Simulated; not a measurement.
**Density-of-states calculation of EuCo2As2 (part 3 of 4)**

EuCo2As2 (disordered cell, 15 atoms in the cell); DFT PBEsol, scalar-relativistic, plane waves, PAW, spin-polarised; cutoff 420 eV, 2×2×2 k-mesh, Gaussian smearing of 0.05 eV, collinear spins. It belongs to a series of runs on one base structure; here: the glass on a finer mesh.

Geometry of the input (Å; fractional positions):
```
6.3618  0.0000  0.0000
0.0000  6.3618  0.0000
0.0000  0.0000  6.3618
As 0.3564  0.4963  0.2224
As 0.1969  0.6897  0.6645
As 0.8636  0.0566  0.7802
As 0.0501  0.1103  0.3591
As 0.5474  0.9642  0.1105
As 0.6928  0.4371  0.8486
Co 0.4187  0.1898  0.3496
Co 0.4268  0.6782  0.9381
Co 0.0538  0.4606  0.4064
Co 0.2776  0.8222  0.3474
Co 0.7366  0.2641  0.5191
Co 0.8120  0.2055  0.1115
Eu 0.3054  0.2071  0.8008
Eu 0.9701  0.7192  0.0568
Eu 0.6969  0.7329  0.4934
```

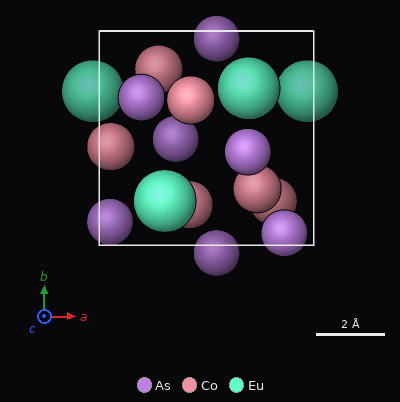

*The input geometry (spheres-only view of the cell of the calculation, along the c axis). An atom can appear more than once, as a periodic image.*

```
SCF converged after 57 iterations
Magnetization: 19.2997 μB (131.1499 up, 111.8501 down)
Absolute magnetization: 21.9232 μB (∫|ρ↑−ρ↓|, with the PAW one-centre terms)
Spin contamination: 1.3029 ħ² per cell (⟨S²⟩ above its minimum at these occupations)
Per-site moments (μB) at R_I (Å): [(-0.0002635893808614432, 0.886175369663814), (-0.013774978342169359, 0.9263733524903783), (-0.022427864437979825, 0.9365545917073581), (-0.004836069578284943, 0.9276911202746506), (-0.00630380759991543, 0.9264566645907091), (-0.016570928189036094, 0.970807131252899), (-0.28306215685630887, 0.886175369663814), (0.023779538859725512, 0.9046932192374165), (-0.2551034123262369, 0.9276911202746506), (-0.09159220854204456, 0.9263733524903783), (-0.4640956294178632, 0.9365545917073581), (-0.0005481412053976389, 0.9354274315085583), (6.595142390013089, 1.1889696349034622), (6.508473502987864, 1.142879939911686), (6.57466595677542, 1.1885767015995705)]
Free energy (F): -85435.081767 eV
Harris-Foulkes:  -85435.081767 eV  (|F-HF|=4.05e-8)
Internal energy: -85435.064850 eV  (E = F + TS)
E sigma→0 (E₀):  -85435.073309 eV
Entropy (-TS):   -0.016917 eV (-1.128 meV/atom)
Fermi energy:    14.582239 eV
--- Per-component energies (eV) ---
  E_band       = -2720.845708
  E_kinetic    = 4450.984124
  E_local      = -36613.317338  (includes V_loc(G=0)·N_el)
  E_nonlocal   = 142.673328
  E_hartree    = 16929.101683
  E_xc         = -1965.065614
  E_vxc        = -2334.326988  (∫ρ·V_xc dr)
  E_paw        = -38520.220768  (= ΣΔE_a)
  E_vpaw       = -2225.067117  (= ΣTr[D̂ρ^β])
  E_aug_tail   = 0.000420  (compensation charges beyond the density's cutoff)
  E_ewald      = -29867.910266
  E_core_change = 8.689581  (= ΣΔE_core)
  E_smearing   = -0.016917  (= −TS)
  E_closure    = -0.000000  (closes the sum)
  Σ components = -85435.081767   (vs F -85435.081767, Δ=0.00e0)
--- Forces (eV/Å), atoms counted from 1 ---
  atom   1  As     0.06922928    -0.06899185     0.09305029
  atom   2  As     0.07610250    -0.12656447    -0.15880683
  atom   3  As    -0.28615618    -0.13719847    -0.07804398
  atom   4  As     0.09323538    -0.09071170    -0.13757477
  atom   5  As    -0.00133992    -0.19424341     0.30015184
  atom   6  As     0.19011832     0.21831083    -0.33218314
  atom   7  Co     0.29789768    -0.34641627     0.01596859
  atom   8  Co     0.21812000     0.30902980    -0.20330924
  atom   9  Co     0.26003662     0.27391078     0.35763035
  atom  10  Co    -0.20233297     0.11235708    -0.05418156
  atom  11  Co     0.41734838    -0.16305828     0.15144186
  atom  12  Co    -0.37759476     0.19957794    -0.01414711
  atom  13  Eu    -0.23332237    -0.18617248    -0.14237434
  atom  14  Eu    -0.39741008     0.04386528    -0.34834692
  atom  15  Eu    -0.12396131     0.15628630     0.55069684
  max |Σ_I F_I| component: 2.94e-5 eV/Å
--- Stress (GPa, compression-positive) ---
       -0.877475       0.799430      -0.856070
        0.799428       1.392044      -2.530191
       -0.856070      -2.530195       0.788609
  P = ⅓ Tr σ = 0.4344 GPa (4.344 kbar)
--- Band table (eV; the first three rows and the last of 16) ---
  k-point 0 ↑: bands = ["-79.8964", "-79.7473", "-79.7428", "-79.6096", "-79.4800", "-79.4605", "-43.4927", "-43.4370", "-43.4114", "-43.3670", "-43.3078", "-43.2003", "-43.1999", "-43.1521", "-43.1512", "-43.0849", "-43.0382", "-43.0002", "-42.9918", "-42.9850", "-42.9567", "-42.9133", "-42.7482", "-42.7202", "-26.5448", "-26.4889", "-26.3997", "-21.3568", "-21.3394", "-21.3264", "-21.2743", "-21.2651", "-21.2191", "-21.2151", "-21.1726", "-21.1606", "-21.1604", "-21.0975", "-21.0925", "-21.0727",
      "-21.0691", "-21.0582", "-21.0555", "-21.0512", "-21.0461", "-21.0453", "-21.0426", "-21.0022", "-21.0016", "-20.9898", "-20.9582", "-20.9463", "-20.8989", "-20.8843", "-20.8682", "-20.8432", "-20.8301", "-5.6371", "-5.4315", "-5.3488", "-5.3056", "-5.2883", "-5.2632", "-5.2442", "-5.1615", "-5.0122", "1.3213", "2.7924", "3.0977", "3.4445", "3.6611", "4.5840", "8.4029", "8.8913", "9.2926", "9.4902", "9.8343", "10.0179", "10.3585", "10.5188",
      "10.6454", "10.9211", "11.0640", "11.4048", "11.5016", "11.6101", "11.8858", "12.0079", "12.1364", "12.3945", "12.4714", "12.5350", "12.6611", "12.7501", "12.8300", "12.8536", "12.9790", "13.0386", "13.1492", "13.2689", "13.3831", "13.4336", "13.4774", "13.5444", "13.6570", "13.7031", "13.7906", "13.8886", "13.9501", "13.9705", "14.0452", "14.1051", "14.1546", "14.1656", "14.1848", "14.1878", "14.2041", "14.2182", "14.2329", "14.2348",
      "14.2488", "14.2536", "14.2589", "14.2659", "14.2809", "14.3043", "14.3153", "14.3242", "14.3412", "14.3729", "14.4213", "14.5351", "14.6775", "14.9570", "15.1788", "15.2070", "15.4702", "15.8505", "15.9513", "16.1901", "16.4989", "16.7136", "16.9920", "17.5050", "17.8874", "17.9389", "18.2776", "18.4082", "18.6969", "18.8275", "19.0825", "19.1975", "19.3459", "19.5167", "19.5731", "20.0061", "20.0932", "20.4369", "20.4880", "20.6497",
      "21.1810", "21.4352", "21.8146", "22.1484", "22.3339", "22.6550", "22.9175", "23.1994", "23.2980", "23.6268", "23.9443", "24.0839", "24.3496", "24.7161", "25.0185", "25.1005", "25.3495", "25.5123", "25.8055", "26.0501", "26.2444", "26.3132", "26.6512", "26.9682", "27.0635", "27.3942", "27.4478", "27.6867", "28.0019", "28.3171", "28.5456", "28.6423", "29.0403", "29.1078", "29.6949", "29.9909", "30.2185", "30.3882", "30.5783", "30.6563",
      "31.0323", "31.1808", "31.8122", "31.9501", "32.0907", "32.2946", "32.6118", "33.1055", "33.3021", "33.6196", "33.8903", "34.1073", "34.1717", "34.4588", "34.5580", "34.7121", "35.0173", "35.3027", "35.3954", "35.5841", "35.7405", "35.9152", "36.1999", "36.3317", "36.3749", "36.5229", "36.9110"]
  k-point 1 ↑: bands = ["-79.8964", "-79.7473", "-79.7428", "-79.6096", "-79.4800", "-79.4605", "-43.4927", "-43.4370", "-43.4114", "-43.3670", "-43.3078", "-43.2003", "-43.1999", "-43.1521", "-43.1512", "-43.0849", "-43.0382", "-43.0003", "-42.9919", "-42.9850", "-42.9567", "-42.9133", "-42.7482", "-42.7202", "-26.5447", "-26.4863", "-26.4023", "-21.3568", "-21.3395", "-21.3264", "-21.2743", "-21.2651", "-21.2191", "-21.2151", "-21.1726", "-21.1606", "-21.1604", "-21.0975", "-21.0925", "-21.0727",
      "-21.0691", "-21.0582", "-21.0554", "-21.0513", "-21.0461", "-21.0453", "-21.0426", "-21.0021", "-21.0016", "-20.9898", "-20.9582", "-20.9463", "-20.8989", "-20.8843", "-20.8682", "-20.8432", "-20.8301", "-5.6037", "-5.4247", "-5.3912", "-5.3269", "-5.2781", "-5.2610", "-5.2042", "-5.1782", "-5.0407", "1.9043", "2.0649", "3.2658", "3.4072", "3.5838", "4.5589", "8.4616", "8.9069", "9.3982", "9.6378", "9.7448", "10.1228", "10.3648", "10.6000",
      "10.7974", "10.9825", "11.0421", "11.2205", "11.3477", "11.5639", "11.8694", "11.9827", "12.2389", "12.3979", "12.4098", "12.4950", "12.6436", "12.7732", "12.8830", "12.9206", "13.0038", "13.0442", "13.1457", "13.2374", "13.3200", "13.4086", "13.4964", "13.5355", "13.6372", "13.6854", "13.8723", "13.9217", "14.0053", "14.0735", "14.1179", "14.1375", "14.1467", "14.1748", "14.1809", "14.1894", "14.2027", "14.2155", "14.2337", "14.2401",
      "14.2531", "14.2681", "14.2688", "14.2766", "14.2800", "14.3067", "14.3197", "14.4056", "14.4381", "14.4729", "14.4776", "14.5541", "14.6930", "14.8863", "14.9928", "15.0890", "15.3798", "15.6608", "15.9175", "15.9778", "16.5867", "16.8454", "16.9472", "17.5811", "17.7721", "17.7888", "18.1680", "18.1731", "18.4897", "18.4981", "18.6853", "18.8083", "18.8932", "19.4260", "19.7842", "20.1783", "20.3708", "20.6988", "20.7371", "20.9800",
      "21.3100", "21.5437", "21.7394", "21.9479", "22.5398", "22.7801", "22.9984", "23.2026", "23.3727", "23.6099", "23.7520", "24.1438", "24.3900", "24.6449", "24.7966", "25.0800", "25.2270", "25.4392", "25.7555", "26.0575", "26.4510", "26.7496", "26.8319", "26.9171", "27.3026", "27.7550", "27.8594", "28.2934", "28.7190", "28.8396", "29.1160", "29.2178", "29.6722", "29.7715", "29.9154", "30.2495", "30.3744", "30.4772", "30.5230", "30.7890",
      "31.1161", "31.2640", "31.5390", "31.8471", "31.9241", "32.0781", "32.4067", "32.4259", "32.6780", "32.9084", "32.9948", "33.1523", "33.2920", "33.4078", "33.9311", "34.1594", "34.3926", "34.8250", "34.9721", "35.0361", "35.3192", "35.4463", "35.6700", "35.8941", "36.2856", "36.7049", "36.8509"]
  k-point 2 ↑: bands = ["-79.8964", "-79.7473", "-79.7428", "-79.6096", "-79.4800", "-79.4605", "-43.4927", "-43.4370", "-43.4114", "-43.3667", "-43.3077", "-43.2004", "-43.2002", "-43.1521", "-43.1514", "-43.0850", "-43.0379", "-43.0005", "-42.9917", "-42.9842", "-42.9573", "-42.9133", "-42.7482", "-42.7202", "-26.5447", "-26.4889", "-26.3997", "-21.3568", "-21.3394", "-21.3264", "-21.2742", "-21.2651", "-21.2191", "-21.2152", "-21.1726", "-21.1607", "-21.1605", "-21.0975", "-21.0925", "-21.0727",
      "-21.0690", "-21.0582", "-21.0555", "-21.0512", "-21.0461", "-21.0453", "-21.0426", "-21.0022", "-21.0016", "-20.9898", "-20.9583", "-20.9463", "-20.8988", "-20.8843", "-20.8681", "-20.8431", "-20.8301", "-5.6433", "-5.4235", "-5.3257", "-5.3194", "-5.2893", "-5.2753", "-5.2634", "-5.1546", "-5.0149", "1.8452", "2.2462", "3.0047", "3.3140", "3.7497", "4.5929", "8.6087", "8.7815", "9.3467", "9.8111", "10.0468", "10.1683", "10.4497", "10.5099",
      "10.7547", "10.8381", "10.9481", "11.1300", "11.3926", "11.4981", "11.9561", "12.0264", "12.2368", "12.2911", "12.3840", "12.4993", "12.6584", "12.8306", "12.9076", "12.9659", "13.0735", "13.0867", "13.2241", "13.2715", "13.3288", "13.4346", "13.4931", "13.5383", "13.6499", "13.7018", "13.8223", "13.8911", "13.9161", "14.0329", "14.0790", "14.1245", "14.1316", "14.1622", "14.1715", "14.1913", "14.2015", "14.2263", "14.2322", "14.2380",
      "14.2573", "14.2622", "14.2672", "14.2777", "14.2853", "14.2954", "14.3124", "14.3202", "14.3858", "14.4141", "14.4529", "14.5964", "14.7465", "14.9441", "15.0145", "15.2406", "15.4010", "15.5477", "15.7608", "15.8763", "16.2236", "16.9029", "16.9385", "17.2793", "17.5671", "17.8053", "18.0004", "18.2450", "18.5303", "18.6387", "18.8910", "18.9536", "19.2764", "19.3254", "19.4367", "19.8467", "20.0758", "20.6386", "20.6962", "21.0835",
      "21.3131", "21.6296", "22.0689", "22.3156", "22.4700", "22.7547", "22.8143", "23.5990", "23.7202", "23.8379", "24.2142", "24.3597", "24.4513", "24.7956", "24.9324", "25.2460", "25.3995", "25.5255", "25.6839", "26.0930", "26.5480", "26.7377", "26.7731", "27.0986", "27.3703", "27.5265", "27.6857", "28.0120", "28.1125", "28.3520", "28.4923", "29.1964", "29.4074", "29.6029", "29.9088", "29.9980", "30.0838", "30.3264", "30.6605", "30.8313",
      "30.9640", "31.1702", "31.6624", "31.8370", "31.9840", "32.3094", "32.4969", "32.5975", "32.8102", "32.9595", "33.2617", "33.3606", "33.5856", "33.9338", "34.1489", "34.3948", "34.4967", "34.8622", "34.9639", "35.0311", "35.2431", "35.4492", "35.5956", "35.6252", "36.3308", "36.3955", "36.5280"]
  k-point 7 ↓: bands = ["-80.0285", "-79.9482", "-79.8682", "-79.8564", "-79.7683", "-79.7406", "-43.6652", "-43.5425", "-43.4993", "-43.4636", "-43.4568", "-43.4413", "-43.4100", "-43.3906", "-43.3770", "-43.3557", "-43.2950", "-43.2587", "-43.2279", "-43.1865", "-43.1476", "-43.1179", "-43.0546", "-42.9959", "-23.5701", "-23.5298", "-23.4616", "-21.3585", "-21.3418", "-21.3272", "-21.2756", "-21.2663", "-21.2193", "-21.2148", "-21.1734", "-21.1608", "-21.1598", "-21.0991", "-21.0940", "-21.0771",
      "-21.0712", "-21.0624", "-21.0596", "-21.0546", "-21.0496", "-21.0488", "-21.0456", "-21.0112", "-21.0053", "-20.9938", "-20.9659", "-20.9536", "-20.9028", "-20.8897", "-20.8712", "-20.8480", "-20.8360", "-3.5249", "-3.3606", "-3.3192", "-3.1521", "-3.1144", "-3.1061", "-3.0146", "-2.9893", "-2.8165", "2.3018", "2.6592", "2.8574", "3.2831", "3.6192", "4.2928", "8.5964", "9.0582", "9.2829", "9.5355", "10.1192", "10.2464", "10.3020", "10.6170",
      "10.7887", "11.0321", "11.0714", "11.2782", "11.5173", "11.5257", "11.7106", "12.0487", "12.2095", "12.3301", "12.5274", "12.5665", "12.6218", "12.6855", "12.8140", "12.8798", "13.0050", "13.0901", "13.1149", "13.2398", "13.3181", "13.3646", "13.4456", "13.5683", "13.6463", "13.8213", "13.9299", "14.1139", "14.2512", "14.2994", "14.3768", "14.5429", "14.6340", "14.8377", "14.9894", "15.2514", "15.3845", "15.7626", "15.9883", "16.2312",
      "16.5645", "16.8917", "17.0883", "17.3648", "17.9192", "18.1451", "18.2206", "18.4189", "18.4435", "18.5385", "18.6119", "18.6592", "18.6652", "18.7152", "18.7453", "18.7719", "18.8182", "18.8261", "18.8370", "18.8683", "18.8751", "18.8953", "18.9026", "18.9112", "18.9541", "18.9830", "19.0424", "19.0565", "19.2233", "19.4168", "19.5486", "19.6761", "19.8429", "20.0942", "20.4140", "20.6764", "20.7515", "21.2319", "21.4582", "21.6770",
      "22.0969", "22.2554", "22.4265", "22.5920", "23.0249", "23.0695", "23.2437", "23.3940", "23.7203", "24.1632", "24.2987", "24.6792", "25.0812", "25.2839", "25.4732", "25.8087", "25.8920", "26.2794", "26.3545", "26.8819", "27.0783", "27.2019", "27.4999", "27.6620", "28.0180", "28.2040", "28.4135", "28.5323", "28.9738", "29.1388", "29.3554", "29.5453", "29.6664", "30.1336", "30.2276", "30.3662", "30.5137", "30.7663", "31.0184", "31.4922",
      "31.6077", "31.7463", "31.8999", "32.1159", "32.2116", "32.6745", "32.7217", "33.0186", "33.1982", "33.3656", "33.6368", "33.7222", "33.8811", "33.9552", "34.3808", "34.6158", "34.6188", "34.7617", "35.0880", "35.2262", "35.2981", "35.6124", "35.6797", "35.8454", "36.0846", "36.2860", "36.5373"]
--- Löwdin populations: 15 sites ---
  site symbol       q [e]    m [muB]
     0     As     15.0325    -0.0034
     1     As     15.0523    -0.0401
     2     As     14.9831    -0.0641
     3     As     15.1244    -0.0146
     4     As     15.1192    -0.0181
     5     As     15.0300    -0.0482
     6     Co     16.6294    -0.2843
     7     Co     16.5492     0.0247
     8     Co     16.6014    -0.2516
     9     Co     16.5882    -0.0955
    10     Co     16.6044    -0.4715
    11     Co     16.5714     0.0024
    12     Eu     17.1618     6.8584
    13     Eu     17.3980     6.8095
    14     Eu     17.2603     6.8434
  spilling = 0.005327 (of n_electrons = 243.000000)
--- Bader charges: 15 sites ---
  site symbol  charge [e]  shift [e]    m [muB]
     0     As     -0.2801     0.0062     0.0310
     1     As     -0.5444     0.0043     0.0159
     2     As     -0.5041     0.0027     0.0001
     3     As     -0.3805     0.0067     0.0197
     4     As     -0.5359     0.0052     0.0328
     5     As     -0.5579     0.0040     0.0152
     6     Co     -0.1752     0.0043    -0.2575
     7     Co     -0.1702     0.0057     0.0450
     8     Co     -0.2229     0.0046    -0.2050
     9     Co     -0.1507     0.0054    -0.0631
    10     Co     -0.1517     0.0035    -0.4475
    11     Co     -0.0485     0.0055     0.0063
    12     Eu      1.3190     0.0000     6.7198
    13     Eu      1.1667     0.0000     6.6738
    14     Eu      1.2363     0.0000     6.7130
  estimated error of the sums over rays = 8.5e-4 e
--- Occupation matrices: 3 shells (Löwdin-built; ε = 2.00e-2, provisional) ---
  Eu12 f_4F: site group C1 (1)
  Eu12 f_4F up     Tr n = 6.7138  λ = 0.896 0.941 0.954 0.970 0.982 0.984 0.987  [y(3x2-y2) 0.55 A(1.00) | 6× yz2 0.16 A(1.00)]
  Eu12 f_4F dn     Tr n = 0.0452  λ = 0.004 0.004 0.005 0.006 0.007 0.008 0.011  [7× z3 0.14 A(1.00)]
  Eu13 f_4F: site group C1 (1)
  Eu13 f_4F up     Tr n = 6.6520  λ = 0.891 0.924 0.948 0.959 0.970 0.975 0.984  [z3 0.35 A(1.00) | xyz 0.50 A(1.00) | 5× z(x2-y2) 0.19 A(1.00)]
  Eu13 f_4F dn     Tr n = 0.0659  λ = 0.005 0.006 0.008 0.009 0.011 0.013 0.014  [7× z3 0.14 A(1.00)]
  Eu14 f_4F: site group C1 (1)
  Eu14 f_4F up     Tr n = 6.6797  λ = 0.904 0.924 0.944 0.971 0.974 0.977 0.985  [2× y(3x2-y2) 0.38 A(1.00) | z(x2-y2) 0.51 A(1.00) | 4× xz2 0.23 A(1.00)]
  Eu14 f_4F dn     Tr n = 0.0557  λ = 0.005 0.005 0.007 0.008 0.009 0.010 0.011  [7× z3 0.14 A(1.00)]
  Tr n, λ and their labels are of the run-group-symmetrised matrices; stabiliser: 1 of 2 elements of G0×{1,Θ} (closed), max defect 8.3e-16 at τ = 4.2e-3
```

Timing: the PBEsol single point behind this (15 atoms in its input) took 60 s of wall time on 8 threads of Arm Neoverse V1, with a peak memory of 2.2 GiB. Launch command: `dft run input.yaml --threads 8 --pin off --max-ram 14336MiB --backend cpu --events-out ev --progress --plain --runs-dir out`. The host was shared with other jobs. The program was a development build.
